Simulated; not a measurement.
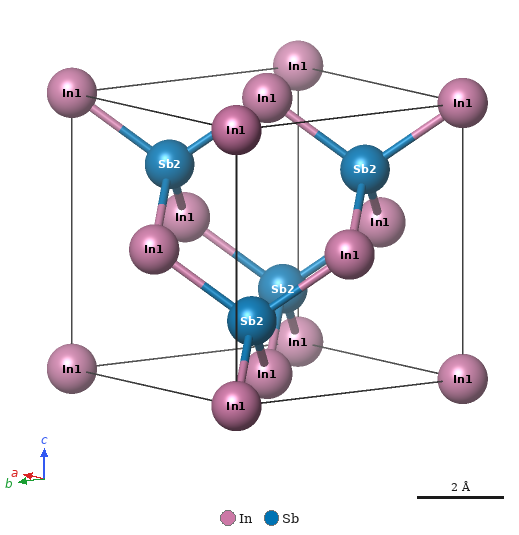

The starting point is a crystal of InSb (built on the zincblende type) at its r2SCAN-relaxed geometry. A ball-and-stick model of the conventional cell (4 times the calculation's cell), seen from a free direction. Lengths and directions refer to the drawn axes.

Theory: DFT, PBE, plane waves, PAW. Set-up: plane-wave cutoff 420 eV; k-point mesh 6 × 6 × 6; occupations fermi dirac; smearing width 0.02 eV; no spin polarisation.

Now this is done to it. All lengths are scaled by +4.0 % (volume +12.5 %). The atoms were relaxed with r2SCAN under that strain, and this is a single point on that geometry.

Input file:
```yaml
crystal:
  lattice:
    - [0.0, 3.4106935382, 3.4106935382]
    - [3.4106935382, 0.0, 3.4106935382]
    - [3.4106935382, 3.4106935382, 0.0]
  atoms:
    - { symbol: In, position: [0.0, 0.0, 0.0] }
    - { symbol: Sb, position: [0.25, 0.25, 0.25] }
kpoints:
  mp_grid: { grid: [6, 6, 6] }
  band_path:
    path:
      - [0.0, 0.0, 0.0]
      - [-0.5, -0.5, 0.0]
      - [-0.375, -0.375, 0.25]
      - [-0.375, 0.0, 0.375]
      - [0.0, 0.0, 0.5]
      - [-0.5, -0.25, 0.25]
    npoints: 1
hamiltonian:
  xc: pbe
scf:
  occupations: { method: fermi_dirac, width: 0.02 }
  n_extra_bands: 4
output:
  forces: true
  stress: true
  eigenvalues: true
  write_density: true
  write_potential: true
  elf: true
  volumetric_format: npy
```

Run as
```bash
dft run input.yaml --threads 2 --pin off --max-ram 20275MiB --backend cpu --events-out ev --progress --plain --runs-dir out
```

**What does the calculation give for the changed structure?**

Some distances before and after: In–Sb 2.840 → 2.954 Å. The space group stays F-43m (No. 216). The energy rises by 20.1 meV per atom. Pressure: 1.4 GPa before, −2.5 GPa after. All forces vanish by symmetry.

Drawn alike, the variant:

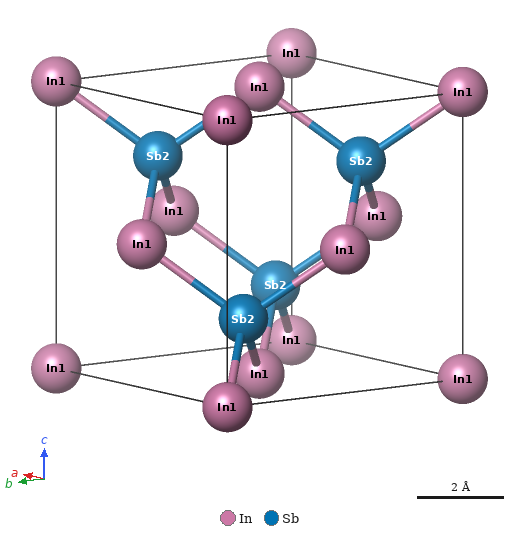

Timing: of two timed runs behind this (PBE single point; inputs of 2 atoms), the shorter took 1.2 s of wall time and the longer 1.3 s, on 2 threads of AMD EPYC 7R13 (Zen 3). The hosts were shared, and the program was a development build.
